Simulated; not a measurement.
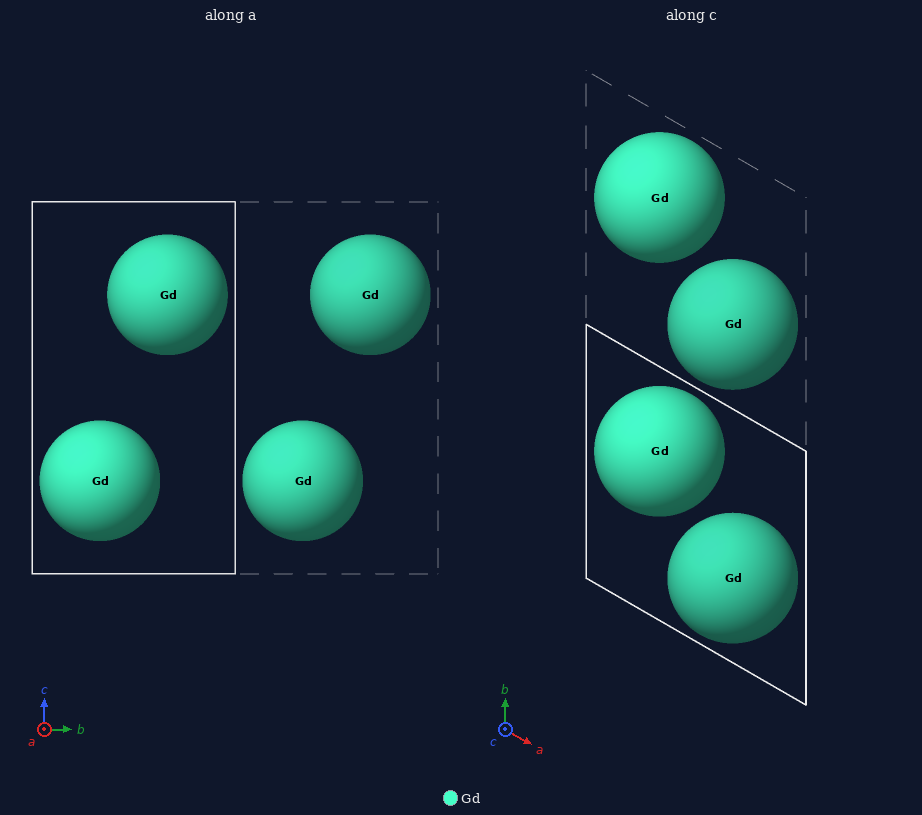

Drawn in the spheres-only manner and seen along the a axis and along the c axis. The drawing covers 1×2×1 cells, and the solid lines enclose one conventional unit cell.

Gd, space group P6_3/mmc (No. 194), a = 3.64 Å, b = 3.64 Å, c = 5.78 Å, α = 90.00°, β = 90.00°, γ = 120.00°.

Calculation details: unnamed code, DFT LDA+U, spin-orbit coupling, plane waves, PAW; a 420 eV plane-wave basis, Brillouin-zone sampling on a 10×10×6 mesh, Gaussian smearing of 0.05 eV, U_eff = 6.00 eV on Gd f, spinor wavefunctions. The state is ferromagnetic, in a cell of 2 atoms.

> Does the calculation give a band gap?

No gap: in this calculation bands cross the Fermi level.

> Give the pressure and its sign.

The computed pressure is -3.7 GPa (stretched: it would shrink).

Starting structure: the standard structure of this element. Earlier steps of the study, as a rule a relaxation of our own, may have changed the cell and positions, so they can lie some per cent off the listed ones. The program was used for an electronic-structure calculation on it.

The LDA+U single point with spin-orbit coupling behind this (2 atoms in its input) needed 49 s of wall time on 4 threads of AMD EPYC 9R45 (Zen 5), with a peak memory of 2.5 GiB. The host was shared with other jobs. The program was a development build.
